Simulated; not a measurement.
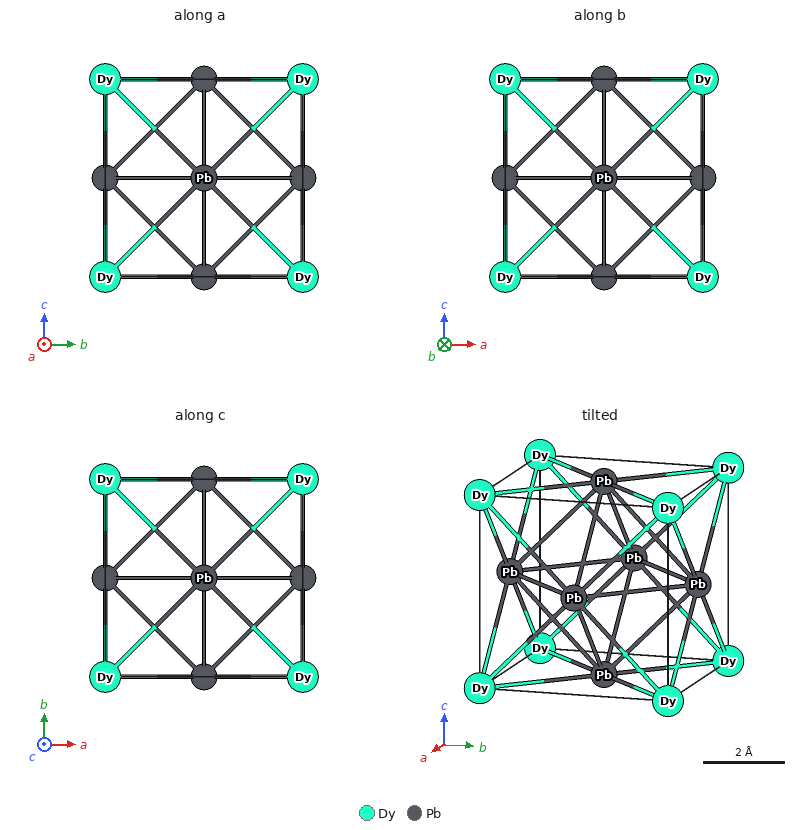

Ball-and-stick drawing of the structure, looking along the a axis, along the b axis, along the c axis and slightly off an axis. The edges of the conventional unit cell are marked.

Lattice parameters: a = 4.9201 Å, b = 4.9201 Å, c = 4.9201 Å, α = 90.000°, β = 90.000°, γ = 90.000°.

### From the views, write a CIF with its space group and independent sites.

```cif
data_structure
_symmetry_space_group_name_H-M 'P m -3 m'
_symmetry_Int_Tables_number 221
_cell_length_a 4.9201
_cell_length_b 4.9201
_cell_length_c 4.9201
_cell_angle_alpha 90.000
_cell_angle_beta 90.000
_cell_angle_gamma 90.000
_cell_volume 119.10
loop_
_atom_site_label
_atom_site_type_symbol
_atom_site_symmetry_multiplicity
_atom_site_Wyckoff_symbol
_atom_site_fract_x
_atom_site_fract_y
_atom_site_fract_z
_atom_site_occupancy
Dy1 Dy 1 a 0.0000 0.0000 0.0000 1
Pb1 Pb 3 c 0.0000 0.5000 0.5000 1
```

The structure comes from a structure type known for this compound. Earlier steps of the study may have refined or changed the cell and positions. It was run through an electronic-structure code as a DFT input.

At this level of theory the cell isn't at rest (stretched, at -5 GPa), so its distances can differ from those at equilibrium, the more so the softer the solid.

Cost: the LDA single point behind this (4 atoms in its input) took 54 s (wall time) on 2 threads of Arm Neoverse V2, with a peak memory of 0.78 GiB. The command was `dft run input.yaml --threads 2 --pin off --max-ram 2662MiB --backend cpu --events-out ev --progress --plain --runs-dir out`. The host was shared, so the time is rough. The program was a development build.
